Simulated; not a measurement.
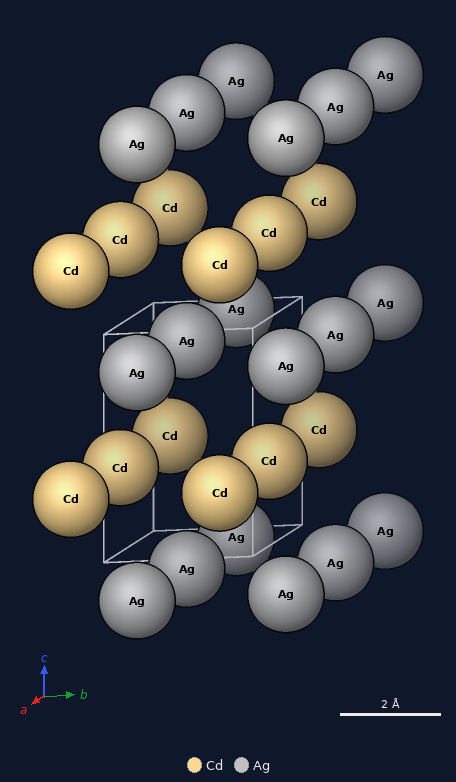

**Figure 1.** The input geometry (spheres-only view of the reduced cell, repeated 3 × 2 × 2, seen slightly off an axis).

## Single-point calculation of CdAg

The run: single-point calculation of CdAg (2 atoms in the cell). Method and program: DFT, PBEsol, all-electron datasets made for the crystal, spin-polarised.

Some settings of this run were made unusual or wrong on purpose.

Output
```
hamiltonian.pseudopotentials.datasets: crystal makes datasets for this crystal and solves the spheres of its atoms anew in each pass: cutoff 260.0 eV, the density's 1040.0 eV; recipe 32b727b8bb92.33, for an error of 0.50 meV an atom under PBE, 1.0 meV for the cell; an energy difference from a run of another recipe may be off by several times the error for the cell, under r2SCAN by more, where some 0.1 meV an atom stays at smaller errors; Ag in spheres of 1.376 Å, 19 of its electrons in bands; Cd in spheres of 1.376 Å, 20 of its electrons in bands
Ag, Cd: output.efg is read without spin–orbit coupling, which moves field gradients at and beside such atoms by some per cent and up to a factor of two; PAW files take it under magnetization.noncollinear and magnetization.spin_orbit
Engine: dft, x86_64-unknown-linux-gnu
Pseudopotentials: kind: all_electron
Pseudopotential: Cd, paw, valence charge 20, recommended cutoff 260 eV (normal), crystal/all_electron/pbesol/scalar/gaussian/Cd, Koelling and Harmon's equation, gaussian nucleus
Pseudopotential: Ag, paw, valence charge 19, recommended cutoff 260 eV (normal), crystal/all_electron/pbesol/scalar/gaussian/Ag, Koelling and Harmon's equation, gaussian nucleus
Functional definition: PBEsol
  exchange = pbesol_x
  correlation = pbesol_c
a search for the magnetic state begins, with frozen cores and fixed partial waves. It gives no result and prints no iterations
the search for the magnetic state of this step took 16 SCF iterations with frozen cores. It stayed in its first state, in which the spheres begin
Crystal: 2 atoms, lattice volume = 37.923 Å³
Basis set: ecut = 260 eV, 367 PW (Γ), exchange–correlation on 50×36×36 points (8 copies of the dense FFT grid, shifted against one another)
Bands: 24, of which v1, the nominal top of the filled ones, is band 20 counted from 1 (19 counted from 0)
Symmetry: 4 space group operations
Space group: Amm2 (ITA 38), of the structure as read, at distance tolerance 3.4e-5 Å
Magnetic group: BNS 38.187 (UNI 285), of the structure as read, at distance tolerance 3.4e-5 Å
k-points: 285 of 1568 (time reversal used)
Non-local potential: Cd, projectors of the file, l = 0: 2, l = 1: 2, l = 2: 2
Non-local potential: Ag, projectors of the file, l = 0: 2, l = 1: 2, l = 2: 2
PAW form: soft (Blöchl's): semilocal exchange-correlation on the pseudo side does not see the compensation charge
PAW one-centre angular grid: Cd, 590 points (default); XC on its mesh's 1869 points in the sphere
PAW one-centre angular grid: Ag, 590 points (default); XC on its mesh's 1875 points in the sphere
Initial density: read from a saved state, or passed on in memory by an earlier SCF of this step, an earlier step, the calling program or the single point that the run made first
Starting moments: Σ|m| = 1 μB on 2 of 2 sites; this step starts from the density that it was given
Initial wavefunctions: pseudopotential atomic-orbital guess
Functional: x = pbesol(κ = 0.804, μ = 0.12345679012345678), c = pbesol(β = 0.046)
iter 1 solved again at ethr=4.31e-6 eV; its pass at ethr=1.00e-1 eV (dr2=1.68e-3 eV) is discarded
SCF iter   1: F=—  HF=-296753.195092 eV  |F-HF|=—  |Δ(HF+E_count)|=         —  Δρ=2.94e-3 (↑2.94e-3 ↓2.94e-3)  dr2=2.13e-3  dr2_m=3.10e-11  M=-0.000 μB ∫|m|=0.000 μB  β_m=0.30  ethr=4.31e-6  ⟨swp⟩=5.3  Hψ=88120  notcnv=0
preconditioner: auto → Kerker (q_TF=auto, 2.741 Å⁻¹)  [metal: Δε(μ)=0.070 eV  Ē_g=12.801 eV  σ=0.050 eV  W_gap=0.32  n_scr=22 (ndim 8)  ℏωp=28.9 eV  f_vac=0.000  D(μ)=0.37/eV (n_scr^D=0)]
spin=Collinear: Kerker preconditioning applied to the charge; magnetization (m = ρ↑ − ρ↓) channel mixes plain (no charge-response kernel on spin).
SCF iter   2: F=—  HF=-296753.187802 eV  |F-HF|=—  |Δ(HF+E_count)|=   7.29e-3  Δρ=2.59e-3 (↑2.59e-3 ↓2.59e-3)  dr2=3.90e-3  dr2_m=1.82e-11  M=-0.000 μB ∫|m|=0.000 μB  β_m=0.56  ethr=4.31e-6  ⟨swp⟩=3.1  Hψ=33662  notcnv=0
iter 3 solved again at ethr=5.60e-8 eV; its pass at ethr=4.31e-6 eV (dr2=2.18e-5 eV) is discarded
SCF iter   3: F=—  HF=-296753.186482 eV  |F-HF|=—  |Δ(HF+E_count)|=   1.32e-3  Δρ=3.48e-4 (↑3.48e-4 ↓3.48e-4)  dr2=1.92e-5  dr2_m=1.87e-12  M=-0.000 μB ∫|m|=0.000 μB  β_m=0.56  ethr=5.60e-8  ⟨swp⟩=2.4  Hψ=56927  notcnv=0  defer=14
eigensolver tolerance schedule: the retry pair's looser diagonalisation over-reported the residual by 0.14 of it (diagonalisation noise at 0.14 of the residual, at the tolerance the schedule requests for it); recorded, not acted on — ethr = c·dr2/N_el stays at c = 1.0e-1
SCF iter   4: F=—  HF=-296753.186452 eV  |F-HF|=—  |Δ(HF+E_count)|=   2.95e-5  Δρ=1.38e-4 (↑1.38e-4 ↓1.38e-4)  dr2=2.30e-5  dr2_m=2.68e-13  M=-0.000 μB ∫|m|=0.000 μB  β_m=0.72  ethr=4.93e-8  ⟨swp⟩=3.1  Hψ=31810  notcnv=0  defer=2
SCF iter   5: F=—  HF=-296753.186683 eV  |F-HF|=—  |Δ(HF+E_count)|=   2.31e-4  Δρ=2.23e-4 (↑2.23e-4 ↓2.23e-4)  dr2=6.76e-5  dr2_m=3.93e-14  M=-0.000 μB ∫|m|=0.000 μB  β_m=0.72  ethr=4.93e-8  ⟨swp⟩=3.2  Hψ=29414  notcnv=0
SCF iter   6: F=—  HF=-296753.186701 eV  |F-HF|=—  |Δ(HF+E_count)|=   1.75e-5  Δρ=1.23e-4 (↑1.23e-4 ↓1.23e-4)  dr2=2.24e-5  dr2_m=9.06e-15  M=-0.000 μB ∫|m|=0.000 μB  β_m=0.86  ethr=4.93e-8  ⟨swp⟩=3.0  Hψ=27389  notcnv=0
SCF iter   7: F=—  HF=-296753.186691 eV  |F-HF|=—  |Δ(HF+E_count)|=   1.02e-5  Δρ=4.31e-5 (↑4.31e-5 ↓4.31e-5)  dr2=3.26e-6  dr2_m=2.13e-15  M=-0.000 μB ∫|m|=0.000 μB  β_m=0.75  ethr=4.93e-8  ⟨swp⟩=3.0  Hψ=27162  notcnv=0
SCF iter   8: F=—  HF=-296753.186689 eV  |F-HF|=—  |Δ(HF+E_count)|=   2.07e-6  Δρ=1.82e-5 (↑1.82e-5 ↓1.82e-5)  dr2=4.05e-7  dr2_m=1.87e-16  M=-0.000 μB ∫|m|=0.000 μB  β_m=0.87  ethr=8.35e-9  ⟨swp⟩=3.0  Hψ=29148  notcnv=0
SCF iter   9: F=-296753.186689 eV  HF=-296753.186689 eV  |F-HF|=2.35e-8  |Δ(HF+E_count)|=   2.73e-7  Δρ=3.33e-6 (↑3.33e-6 ↓3.33e-6)  dr2=3.45e-8  dr2_m=1.77e-17  M=-0.000 μB ∫|m|=0.000 μB  ethr=1.04e-9  ⟨swp⟩=2.5  Hψ=25192  notcnv=0
WARN: the starting moments were not kept: the SCF closed with an absolute magnetisation of 3.1e-9 μB, where they sum to 1 μB in size (2 sites). That is at most 0.1 of that sum. Measured as dr2_m measures the in/out step, that magnetisation stands 1.4e-18 eV from none, at or under the dr2_threshold of 6.2e-8 eV: it is no larger than a step whose dr2_m would equal this threshold. The system may hold no moment; this SCF shows only that its start led to no more than that. This SCF took its magnetisation from a saved state (the deck's checkpoint.read, a session's seed or a resume), or from the single point or search that the run made first, and not from the starting moments. Where the run's atoms have moved since that state, how it is taken is a key of its own (checkpoint.density_extrapolation: follow_atoms, where typed, takes the whole of its magnetisation to them with its atoms, but for some exceptions; the density_extrapolation keyword of a session's seed is the same key). To be rid of a resumed run's state, run its deck in a fresh run directory. To be rid of the state of a single point that the run made first, give starting moments in the input or, where a deck that gives them still makes one, type scf.lower_state_search: off. To try another start, run it without that state. A second SCF, from the converged charge density, with the starting moments and any scf.initial_density.shell_occupations laid on it anew, would have followed, and was not run: the deck does not ask for one (magnetization.retry_lost_moments is false, the default). To let it run, set magnetization.retry_lost_moments: true and run the deck again, where that key's refused combinations let it; where memory then withholds it, that run's warning says so.
SCF 1 converged in 9 iterations: F = -296753.186692 eV  dr2 = 3.45e-8
  Residual-converged pass: ⟨swp⟩=3.0  Hψ=23922  notcnv=0  max |occ|·‖R‖ = 5.3e-6 eV (tolerance 5.3e-6 eV)  dr2=3.46e-8  dr2_m=1.79e-17  dr2_onsite=4.91e-9  max |Δocc| = 3.7e-11
  greatest PAW one-centre occupation: 1.002 electrons in one spin orbital (limit 2), on the Cd atom at site 0 (counted from 0), in its partial waves of l = 0
```

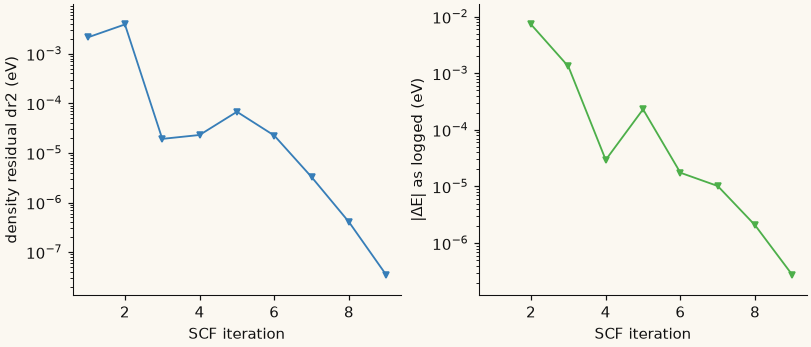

**Figure 2.** Convergence of the self-consistent field: density residual dr2 and size of the energy change against the SCF iteration. The residual comes down, with one marked jump up, by a factor of about 3, at step 5.

```
SCF converged after 9 iterations
Magnetization: -0.0000 μB (19.5000 up, 19.5000 down)
Absolute magnetization: 0.0000 μB (∫|ρ↑−ρ↓|)
Spin contamination: -0.0144 ħ² per cell (⟨S²⟩ above its minimum at these occupations)
Per-site moments (μB) at R_I (Å): [(-2.599146317908933e-11, 1.2122970574234542), (5.248855511401037e-10, 1.2122970574234542)]
Free energy (F): -296753.186692 eV
Harris-Foulkes:  -296753.186692 eV  (|F-HF|=2.35e-8)
Internal energy: -296753.183377 eV  (E = F + TS)
E sigma→0 (E₀):  -296753.185034 eV
Entropy (-TS):   -0.003315 eV (-1.657 meV/atom)
Past the cutoff: the bands carry plane waves up to 1.75 times it, of which those up to 1.5 times it add -0.000441 eV an atom, each by itself; the spheres take 0.000529 eV an atom off the energy for waves past 1.75 times it
By the cutoff:   a pressure is off by up to 0.009 GPa (1.2 times the spheres' own share and the shells' term, over an atom's volume, and 0.004 GPa: a bound that held against runs at twice the plane waves)
Past the cutoffs: a stress includes -0.0014 GPa for waves and charges beyond them, in addition to the slope of what the spheres take
In the spheres:  the bands' charges fall short by 1.4e-6 e at most (sound up to 1e-3)
Fermi energy:    17.273010 eV
--- Per-component energies (eV) ---
  E_band       = -575.944885
  E_kinetic    = 304.692016
  E_local      = -4110.627970  (includes V_loc(G=0)·N_el)
  E_nonlocal   = -130.339368
  E_hartree    = 2116.960385
  E_xc         = -97.620452
  E_vxc        = -127.464325  (∫ρ·V_xc dr)
  E_paw        = -300250.502897  (= ΣΔE_a)
  E_vpaw       = -12089.771196  (= ΣTr[D̂ρ^β])
  E_ewald      = -5929.391658
  E_smearing   = -0.003315  (= −TS)
  E_closure    = 11343.646567  (closes the sum)
  Σ components = -296753.186692   (vs F -296753.186692, Δ=0.00e0)
  The terms above E_closure are by the made datasets' own strengths, without shells solved beside the bands.
--- Forces (eV/Å), atoms counted from 1 ---
  atom   1  Cd     0.00000000     0.00000000    -0.00009715
  atom   2  Ag     0.00000000     0.00000000     0.00009718
  max |Σ_I F_I| component: 2.55e-8 eV/Å
--- Stress (GPa, compression-positive) ---
       -3.422295       0.000000       0.000000
        0.000000      -3.435067       0.000000
        0.000000       0.000000      -3.410153
  P = ⅓ Tr σ = -3.4225 GPa (-34.225 kbar)
--- PAW observables at the nuclei: V_zz in 10²¹ V/m², potentials from the cell's mean, atoms counted from 1 ---
  atom   1  Cd V_zz =    -3.429384   η = 0.0060   by run symmetry: allowed
            electrostatic potential = -7710.028157 V   contact ρ = 1034380.260007 e/Å³   contact ρ_s (e/Å³): all electrons -0.000000, valence -0.000000
  atom   2  Ag V_zz =    +1.458977   η = 0.0074   by run symmetry: allowed
            electrostatic potential = -7479.388702 V   contact ρ = 946988.884279 e/Å³   contact ρ_s (e/Å³): all electrons -0.000000, valence -0.000000
--- Band table (eV; the first three rows and the last of 570) ---
  k-point 0 ↑: bands = ["-85.4484", "-74.7914", "-46.5187", "-46.5187", "-46.5111", "-38.3361", "-38.2306", "-38.2305", "7.8501", "8.3322", "8.3343", "8.7079", "8.8507", "8.8513", "11.7916", "12.6265", "12.6293", "13.3194", "13.3199", "16.0725", "19.1178"]
  k-point 1 ↑: bands = ["-85.4482", "-74.7912", "-46.5206", "-46.5192", "-46.5109", "-38.3357", "-38.2338", "-38.2313", "7.8973", "8.3110", "8.3750", "8.8085", "8.8167", "8.8406", "11.8481", "12.5993", "12.6842", "13.1837", "13.3149", "16.3596", "19.1614"]
  k-point 2 ↑: bands = ["-85.4478", "-74.7905", "-46.5260", "-46.5206", "-46.5103", "-38.3348", "-38.2428", "-38.2337", "7.9908", "8.2688", "8.4922", "8.6926", "8.8112", "9.1613", "11.9933", "12.5467", "12.8438", "12.8951", "13.3014", "17.0920", "19.3041"]
  k-point 284 ↓: bands = ["-85.4455", "-74.7864", "-46.5574", "-46.5289", "-46.5069", "-38.3290", "-38.2951", "-38.2473", "7.7283", "7.9583", "8.6654", "8.7246", "9.2410", "11.6287", "11.8884", "12.9832", "13.2118", "13.9228", "15.9793", "17.0867", "18.5755"]
```

This output came from the following input.

Input
```yaml
crystal:
  lattice:
    - [4.7054157572, 0.0, 0.0]
    - [0.0, 1.5256317089, 2.6413425949]
    - [0.0, -1.5256317089, 2.6413425949]
  atoms:
    - { symbol: Cd, position: [0.5, 0.6667112707, 0.6667112707] }
    - { symbol: Ag, position: [0.0, 0.3332887293, 0.3332887293] }
kpoints:
  mp_grid: { grid: [8, 14, 14] }
scf:
  occupations: { method: fermi_dirac, width: 0.05 }
  max_iter: 60
hamiltonian:
  xc: pbesol
  pseudopotentials: { kind: all_electron, datasets: crystal }
output:
  forces: true
  stress: true
  eigenvalues: true
  efg: { contact_densities: true }
magnetization:
  spin_polarized: true
  initial_magnetization: 1
```

Run as:
```bash
dft run input.yaml --threads 1 --pin off --max-ram 2048MiB --backend cpu --events-out ev --progress --plain --runs-dir out
```

What the run reported

```tsv
quantity	value
outcome	converged
space group (tolerance 0.01 Å)	P-6m2 (187)
electrons in bands	39
free energy	−296753.1867 eV
Fermi energy	17.273 eV
net moment of the cell	0.00 μB
integrated absolute moment	0.00 μB
pressure	−3.42 GPa
largest force (length of the vector)	under 0.001 eV/Å
hardware	1 thread of INTEL XEON PLATINUM @ 2.10GHz (Emerald Rapids), 24 GiB of memory available, shared host
wall time	1.9 min
peak memory	1.9 GiB
```

A setting was made wrong on purpose: a spin that needn't suit the system (`magnetization`). It hardly changed the energy here: the run converged to that of the sound run within 1 meV per atom. The program warns: the field gradients leave out spin–orbit coupling; starting moments were lost or changed.
